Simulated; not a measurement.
Consider Ru.

```cif
data_structure
_symmetry_space_group_name_H-M 'P 1'
_symmetry_Int_Tables_number 1
_cell_length_a 4.1987
_cell_length_b 4.1987
_cell_length_c 2.6343
_cell_angle_alpha 90.000
_cell_angle_beta 90.000
_cell_angle_gamma 120.000
_cell_volume 40.22
loop_
_atom_site_label
_atom_site_type_symbol
_atom_site_fract_x
_atom_site_fract_y
_atom_site_fract_z
_atom_site_occupancy
Ru1 Ru 0.00000 0.00000 0.00000 1
Ru2 Ru 0.33333 0.66667 0.50000 1
Ru3 Ru 0.66667 0.33333 0.50000 1
```

Space group P6/mmm; set up as Ru, omega (AlB2-type); a generated structure, not necessarily the stable one; a base cell at its own volume; computed without spin polarisation.

Level of theory: DFT, LDA (PW92), plane waves (420 eV) with PAW, scalar-relativistic.

> What will maps of the valence pseudo-density and electron localisation function show?

Ru–Ru (2.63 Å): ρ at the midpoint is about 0.43 e/Å³; the ELF is about 0.30 at the midpoint.

> Does the calculation give a band gap?

It is metallic or semimetallic at this level of theory: no gap opens.

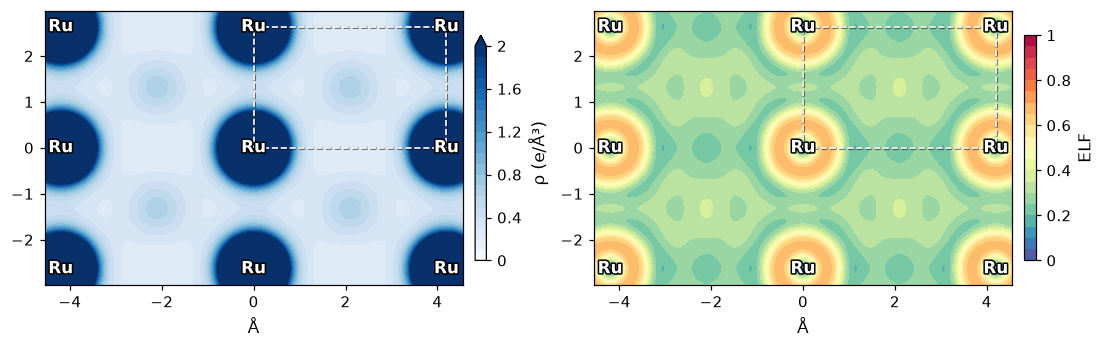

Computed valence pseudo-density and electron localisation function on the (010) plane of the conventional cell, in this order. 

In a PAW calculation such maps are meaningful between the atoms, not at the nuclei.

Run time: the run behind this (3 atoms in its input) took 4.4 s on 2 threads (processor not recorded). The program was a development build.
